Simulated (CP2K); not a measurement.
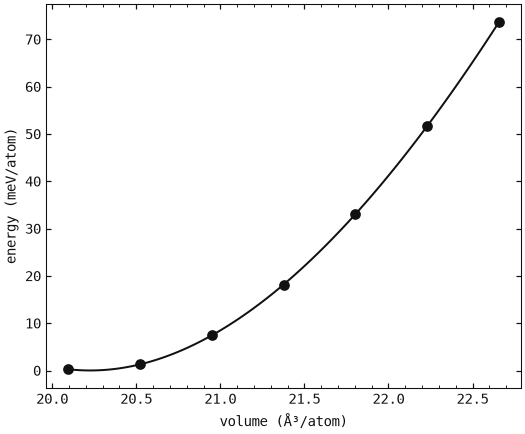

Plotted: energy against volume for TiP, space group F-43m (No. 216) (cell built by us, not taken from a database).

Structure:
```
CELL_PARAMETERS angstrom
3.92487 0.00000 0.00000
1.96243 3.39903 0.00000
1.96243 1.13301 3.20464
ATOMIC_POSITIONS crystal
Ti 0.50000 0.50000 0.50000
P 0.25000 0.25000 0.25000
```

Computed with CP2K 2026.2: DFT in Gaussian orbitals with a plane-wave density, no spin polarisation; energies at scaled volumes of the given cell, shape and fractions fixed, counted from the fit's minimum, third-order Birch-Murnaghan fit. Level: LDA.

- k mesh: 8×8×8
- occupations: Fermi–Dirac
- smearing width: 0.1 eV
- potentials: GTH PADE with UZH TZVP basis
- density cutoff: 6123 eV
- program settings: ngrids 5, basis sets Ti TZVP-MOLOPT-PBE-GTH-q12, basis sets P TZVP-MOLOPT-PBE-GTH-q5, cutoff ry 450 Ry, rel cutoff ry 60 Ry

From this curve and the settings, what does the calculation give for the pressure at the same points?

The pressure falls from 0.65 GPa at volume 20.09 Å³/atom to −8.84 GPa at 22.66 Å³/atom, and changes sign near 20.23 Å³/atom.

| volume (Å³/atom) | pressure (GPa) |
| --- | --- |
| 20.09 | 0.65 |
| 20.52 | −1.37 |
| 20.95 | −3.19 |
| 21.38 | −4.83 |
| 21.80 | −6.31 |
| 22.23 | −7.64 |
| 22.66 | −8.84 |

Run time: the LDA equation of state behind this (2 atoms in its input) took 4.9 min of wall time on one thread of Arm Neoverse V1. The host was shared with other jobs.
